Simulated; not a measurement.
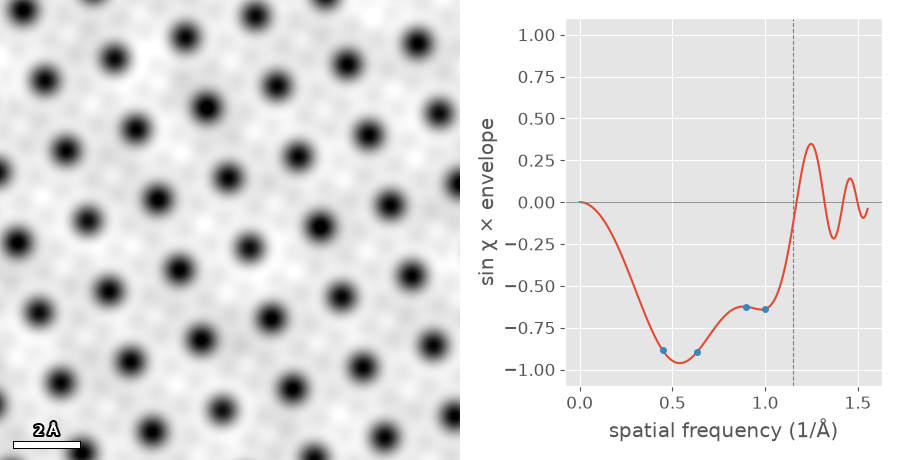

Phase-contrast TEM-like image of Fe (Pm-3m, No. 221) along [001]. Simulated in the weak-phase-object approximation with neutral-atom potentials: 300 kV, Cs = 40 µm, defocus −106 Å (negative is underfocus), defocus spread 15 Å, aperture 1.15 1/Å. The speckle of an amorphous layer was added. Atomic positions: the input geometry of a calculation; the starting structure was generated, so it need not be a known form of this composition.

The plot gives the contrast transfer function, the aperture (dashed) and the crystal's spatial frequencies that carry visible contrast (dots).

Q: Do the atom columns appear dark or bright, and why?

A: Dark. With positive Cs and underfocus sin χ is negative over the pass band, so the strongest columns (Fe) come out darker than the background.

Q: What point resolution do these settings give, and which lattice spacings pass?

A: About 0.9 Å (0.66 |Cs|^(1/4) λ^(3/4) with λ = 0.0197 Å). The spacings that carry visible contrast are {100} at 2.24 Å, {110} at 1.58 Å, {200} at 1.12 Å, {210} at 1.00 Å.

Time and hardware: the calculation behind this needed 7.2 s of wall time on 2 threads of Intel Xeon Platinum 8175M (Skylake/Cascade Lake). The host was shared, and the program was a development build.
